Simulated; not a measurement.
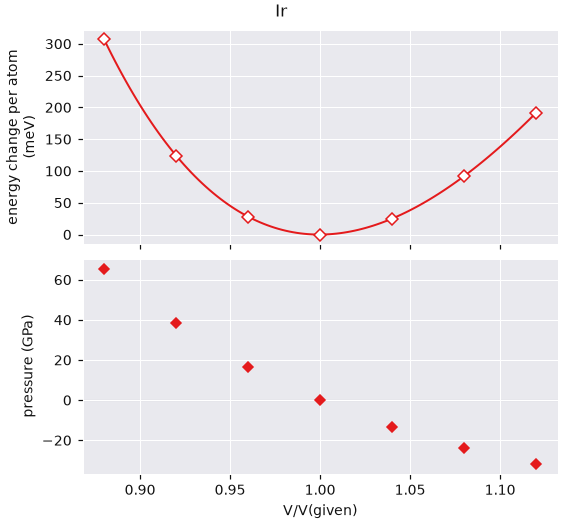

The figure shows the energy change per atom and pressure against V/V(given) for Ir, space group P6_3/mmc (No. 194).

Structure:
```xyz
2
Lattice="2.7270 0.0000 0.0000 -1.3635 2.3616 0.0000 0.0000 0.0000 4.4312" Properties=species:S:1:pos:R:3 pbc="T T T"
Ir    0.0000    1.5744    1.1078
Ir    1.3635    0.7872    3.3234
```

Calculation: plane-wave DFT, scalar-relativistic PAW made under PBE with cores redone for the functional, no dispersion; the given relaxed cell is scaled uniformly, energy at zero smearing counts from the unscaled cell, pressure at the given Fermi-Dirac smearing is positive in compression. Level: r2SCAN, spin-polarised. The state reached is without moments.

| setting | value |
| --- | --- |
| wave cutoff | 500 eV |
| smearing width | 0.05 eV |
| k mesh | 15×15×8 |

V(given) is 14.27 Å³/atom.

Question: Give the fitted equation-of-state parameters.

Answer: A third-order Birch–Murnaghan fit gives V0 = 14.26 Å³/atom, B0 = 373 GPa and B′ = 5.1.

Question: Read off the course of the pressure.

Answer: It falls from 65.55 GPa at V/V(given) 0.88 to −31.70 GPa at 1.12, and changes sign near 1.00.

Caveats: search for a lower magnetic state is off.

The computed values:

```json
{"V/V(given)": "0.88", "energy change per atom (meV)": "307", "pressure (GPa)": "65.55"}
{"V/V(given)": "0.92", "energy change per atom (meV)": "124", "pressure (GPa)": "38.23"}
{"V/V(given)": "0.96", "energy change per atom (meV)": "28", "pressure (GPa)": "16.76"}
{"V/V(given)": "1.00", "energy change per atom (meV)": "0", "pressure (GPa)": "-0.10"}
{"V/V(given)": "1.04", "energy change per atom (meV)": "25", "pressure (GPa)": "-13.33"}
{"V/V(given)": "1.08", "energy change per atom (meV)": "92", "pressure (GPa)": "-23.67"}
{"V/V(given)": "1.12", "energy change per atom (meV)": "192", "pressure (GPa)": "-31.70"}
```

Timing: 7 timed runs behind this (r2SCAN equation of state; inputs of 2 atoms) took 18 to 36 s of wall time each (median 24 s), on 2 threads of Arm Neoverse V1. Launch command: `dft run input.yaml --threads 2 --pin off --max-ram 6144MiB --backend cpu --events-out ev --progress --plain --runs-dir out`. The hosts were shared, and the program was a development build.
